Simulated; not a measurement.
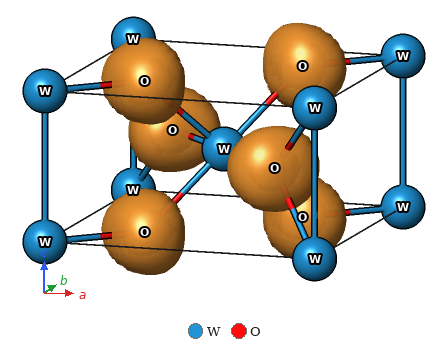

Figure. WO₂. Isosurface of the electron localisation function at 0.75 (orange), seen slightly off an axis. Core shells and regions of very low density are left out. Sticks mark near contacts.

Space group P4₂/mnm; a generated structure, not necessarily the stable one.

Theory: DFT PBE, scalar-relativistic, plane waves, PAW.

Core electrons are frozen (PAW), and the valence fields are smoothed inside the atomic spheres.

> Where are the electrons localised?

At this value the surface marks out four regions wrapped around O (the valence shell of each), counted in one cell of 6 atoms. Regions shared between cells count once. Profiles from the grid: W–O (1.98 Å): the ELF peaks at about 0.85 in the valence shell of O, 0.6 Å from its nucleus, and drops to about 0.20 between the two atoms. W–W (2.71 Å): the ELF is about 0.40 at the midpoint.

Timing: the PBE cell relaxation behind this (6 atoms in its input) took 36 s (wall time) on one thread of Intel Xeon 6975P-C (Granite Rapids), with a peak memory of 0.48 GiB. The host was shared with other jobs. The program was a development build.
